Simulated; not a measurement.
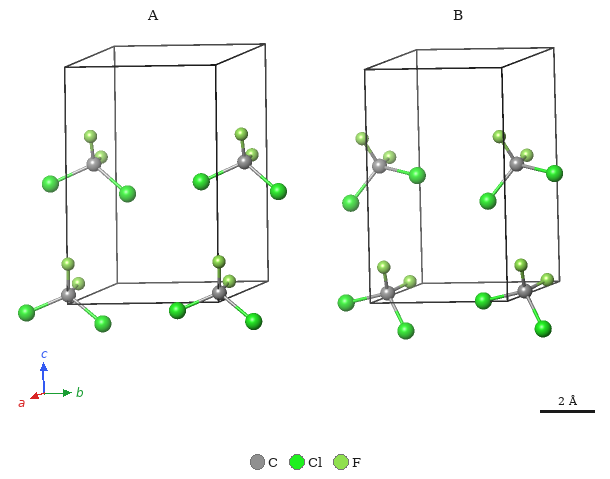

Two geometries of solid CCl2F2 (built on the MgH2O2-5 type type), drawn at one scale. One is the start of a relaxation, the other its converged end. The picture is a ball-and-stick view of the cell of the calculation, reduced to other axes, seen slightly off an axis. Lengths and directions refer to the drawn axes.

The calculation used DFT, PBEsol, plane waves, PAW. (plane-wave cutoff 420 eV; k-point mesh 4 × 2 × 4; occupations fermi dirac; smearing width 0.05 eV; no spin polarisation; cell and atoms relaxed; force threshold 0.01 eV/Å; at most 120 steps)

Which of the two is the end point?

Answer. Structure B is the relaxed one. Case: shaken. The largest moves relative to the cell, 1.21 Å, are those of F atoms. Largest moves by element: F 1.21 Å, Cl 0.83 Å, C 0.70 Å. The volume changes by −9.7 %, with a 5.312 → 5.328 Å (+0.3 %), b 6.668 → 6.070 Å (−9.0 %), c 9.104 → 8.980 Å (−1.4 %), α 84.1° → 84.6°, β 88.0° → 87.1°, γ 79.6° → 80.5°. Some distances before and after: C–F 1.236 → 1.335 Å, C–F 1.386 → 1.335 Å, C–Cl 1.719 → 1.764 Å, C–Cl 1.797 → 1.764 Å. Among the angles between lasting bonds that change: Cl–C–F 103.0° → 109.2°, Cl–C–F 114.9° → 109.5°, F–C–F 103.7° → 108.0°. The space group stays P1 (No. 1). After 45 accepted moves (57 points after the start) the energy has fallen by 45.1 meV per atom. The largest force component goes from 3.8 to 0.00098 eV/Å. Pressure: −0.14 GPa at the start and −0.01 GPa at the end. The line search rejected the trial steps at points 13, 14, 18, 20, 26, 27, 44, 55 of the run, counted from 0. At 4 points the geometry stayed and the basis and grid were re-selected for the new cell (energy shift of 1.2 meV per atom at most each time). The run took 3.8 min on 2 threads of Intel(R) Xeon(R) 6975P-C (Granite Rapids), with other jobs on the host, peak memory 0.71 GiB.

Limits of the set-up: without a dispersion correction the spacing of layers or molecules that only dispersion holds together is unreliable.
